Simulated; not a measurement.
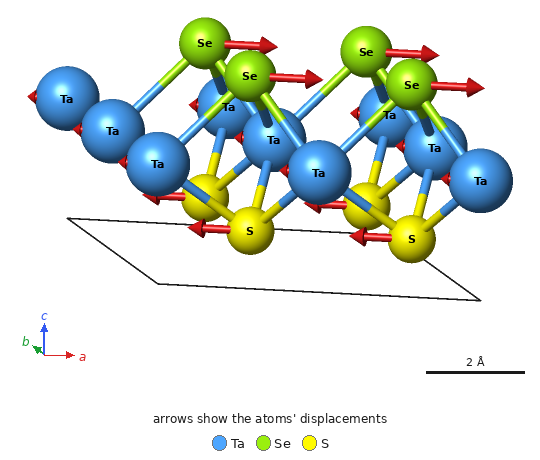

One vibrational mode of a free-standing layer of TaSeS (a generated structure) at the zone centre. The red arrows are the displacements of the atoms (eigenvector over the root of the mass), of arbitrary overall length and sign. Style: ball-and-stick. Shown: the 2 × 2 repeat of the cell, outlined in the plane, without the vacuum, slightly off an axis.

These are results of DFT PBE, scalar-relativistic, plane waves, PAW, not measurements. Settings: plane-wave cutoff 420 eV; k-point mesh 18 × 18 × 1; occupations fermi dirac; smearing width 0.15 eV; no spin polarisation.

The frequencies depend somewhat on the k-mesh and the smearing.

Give the symmetry, activity and frequency of this mode.

This is the E mode (doubly degenerate; one member of the set is drawn) at 152 cm⁻¹, the lowest optical level, infrared- and Raman-active by symmetry. The Se sublattice moves against the S and Ta sublattices, along a of the drawn cell; the kinetic energy is shared as Se 68 %, S 19 %, Ta 13 %. In this calculation the crystal has no gap, so free carriers would screen its infrared response.

Limits of the set-up: the cell has an odd number of electrons but was run without spin polarisation; an odd number of electrons was run without spin polarisation, which fails if the electron would localise.
